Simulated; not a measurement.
# Te: what the fields show

```
Te
1.0
     3.20214   -3.20232    0.00000
     3.20214    3.20232    0.00000
     0.00000    0.00000    7.30980
Te
4
Cartesian
  4.2668 -1.0647 1.8275
  2.1377 -1.0647 7.3094
  2.1377 1.0647 5.4824
  4.2668 1.0647 3.6545
```

Space group P4₁22 (the run itself found C2221); a structure generated by program, which may or may not match a known phase.

These are results of DFT r2SCAN, scalar-relativistic, plane waves, PAW, not measurements.

Core electrons are frozen (PAW), and the valence fields are smoothed inside the atomic spheres.

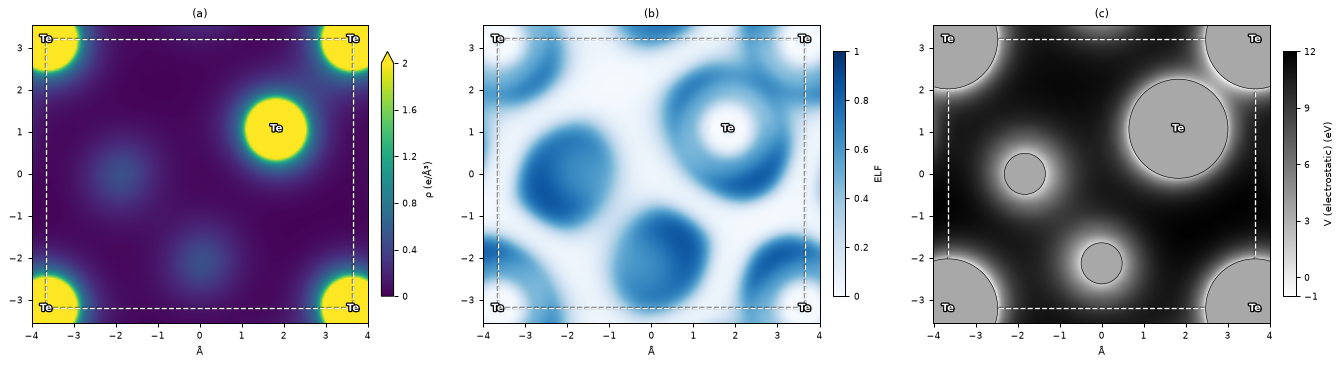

Figure 1. (a) valence charge density (pseudo); (b) electron localisation function; (c) electrostatic potential (local pseudopotential plus Hartree) felt by an electron on the (11̄0) plane of the conventional cell. Grey discs cover the atomic cores in the potential map.

What do the fields say about this system?

The plane passes through Te nuclei.
Te–Te (2.81 Å): the density is about 0.43 e/Å³ at the midpoint; the ELF peaks at about 0.65 between the atoms.
Between the atoms the lowest density in this plane is 0.02 e/Å³.
The ELF also peaks beside Te, away from the bonds: lone-pair regions.
Outside the cores the potential energy rises away from the atoms and is highest about 2.4 Å from the nearest atoms; its zero is arbitrary.

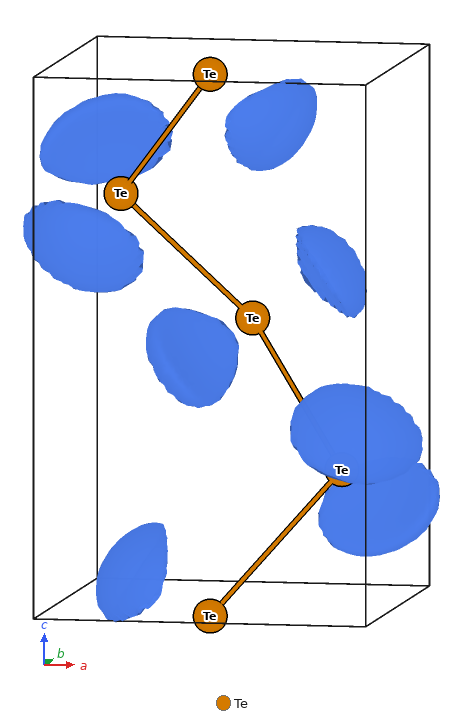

Figure 2. Isosurface of the electron localisation function at 0.75 (blue), seen slightly off an axis. Core shells and regions of very low density are left out. Sticks mark near contacts.

Where are the electrons localised?

The ELF exceeds this value in eight lobes on Te, pointing away from the bonds (lone pairs), counted in one cell of 4 atoms. Any copies at cell faces, edges or corners count once.

The r2SCAN single point behind this (4 atoms in its input) took 6 min (wall time) on one thread of Arm Neoverse V1, with a peak memory of 1.2 GiB. Command: `dft run input.yaml --threads 1 --pin off --max-ram 2560MiB --backend cpu --events-out ev --progress --plain --runs-dir out`. The host was shared, so the time is rough. The program was a development build.
